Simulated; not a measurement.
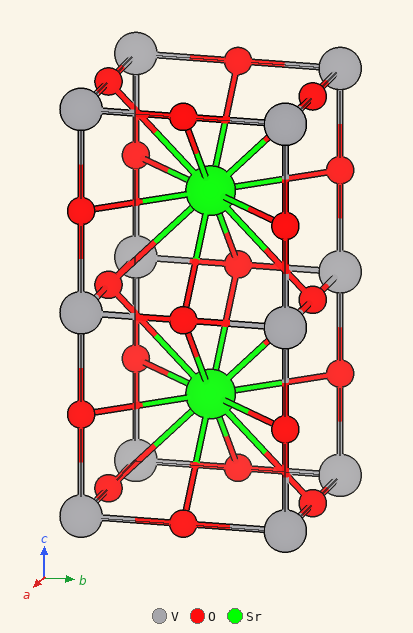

The figure gives a ball-and-stick picture of the atoms, viewed slightly off an axis. The edges of the simulation cell are marked.

```
CELL_PARAMETERS angstrom
3.91267 0.00000 0.00000
0.00000 3.91267 0.00000
0.00000 0.00000 7.82534
ATOMIC_POSITIONS crystal
V 0.00000 0.00000 0.00000
V 0.00000 0.00000 0.50000
O 0.50000 0.00000 0.00000
O 0.50000 0.00000 0.50000
O 0.00000 0.50000 0.00000
O 0.00000 0.50000 0.50000
O 0.00000 0.00000 0.25000
O 0.00000 0.00000 0.75000
Sr 0.50000 0.50000 0.25000
Sr 0.50000 0.50000 0.75000
```

Electronic-structure method: DFT, PAW plane waves, r2SCAN. Parameters: plane-wave cutoff 500 eV, Brillouin-zone sampling on a 6×6×3 mesh, Fermi-Dirac smearing of 0.1 eV, collinear spins. The state is antiferromagnetic. The pressure of the cell is -10 GPa.

### What charge does Bader's analysis assign to each element?

Sr +1.64 e; V +2.16 e; O -1.27 e.

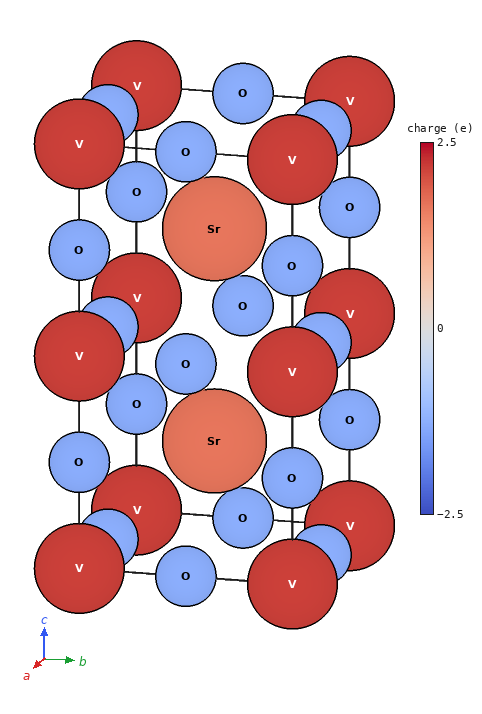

The atoms coloured by those charges.

The picture shows a generated cell, made by putting these elements into a known structure type (the compound may or may not exist in this form); the geometry isn't optimised. It was run through an electronic-structure code as a DFT input.

At this level of theory the cell isn't at rest (stretched, at -10 GPa), so its distances can differ from those at equilibrium, the more so the softer the solid, and its magnetic state may change on relaxation.

The run behind this (10 atoms in its input) took 3.6 min (wall time) on 2 threads (processor not recorded). The program was a development build.
